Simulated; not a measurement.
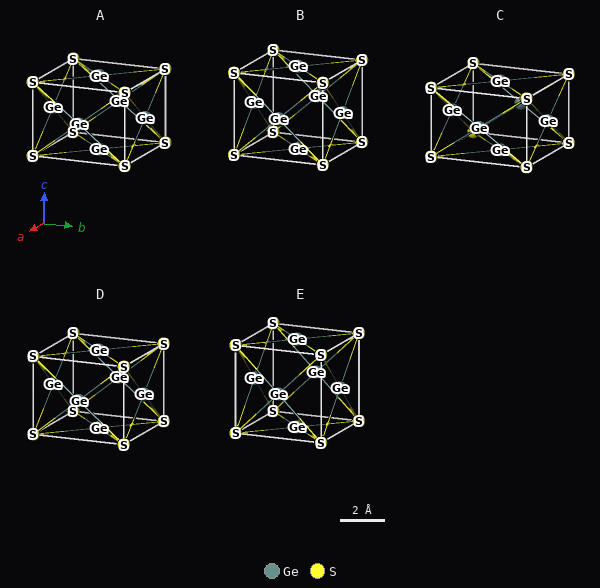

5 geometries from one relaxation of a crystal of Ge3S (a generated structure, set up in P4/mmm), in shuffled order. The picture is a ball-and-stick view of the cell of the calculation, seen slightly off an axis.

The calculation used an electronic-structure code, DFT PBE, scalar-relativistic, plane waves, PAW. (plane-wave cutoff 420 eV; k-point mesh 12 × 12 × 12; occupations gaussian; smearing width 0.1 eV; no spin polarisation; cell and atoms relaxed; force threshold 0.01 eV/Å; at most 80 steps)

Q: Order the frames from highest to lowest energy.

A: E, B, D, A, C. They are steps 0, 2, 3, 4, 10, at +111 meV per atom, +84.5 meV per atom, +52.9 meV per atom, +18.5 meV per atom relative to the last. No atom moves by more than 0.005 Å relative to the cell. The volume changes by −2.7 %, with a = b 4.298 → 4.790 Å (+11.5 %), c 4.172 → 3.270 Å (−21.6 %). Near-neighbour distances that change, for instance: Ge–S 3.039 → 3.387 Å, Ge–S 2.995 → 2.900 Å. The space group stays P4/mmm (No. 123). After 7 accepted moves (10 points after the start) the energy has fallen by 111 meV per atom. All forces vanish by symmetry, so only the cell relaxes. The pressure goes from 0.14 to 0.00 GPa. The line search rejected the trial step at point 6 of the run, counted from 0. The SCF was repeated twice at an unchanged geometry on a basis and grid sized afresh for the cell, which shifted the energy by 2.5 meV per atom at most. Cost: 8.6 min on 1 thread of Intel(R) Xeon(R) Processor @ 2.50GHz (Skylake/Cascade Lake) (shared host), peak memory 0.62 GiB.
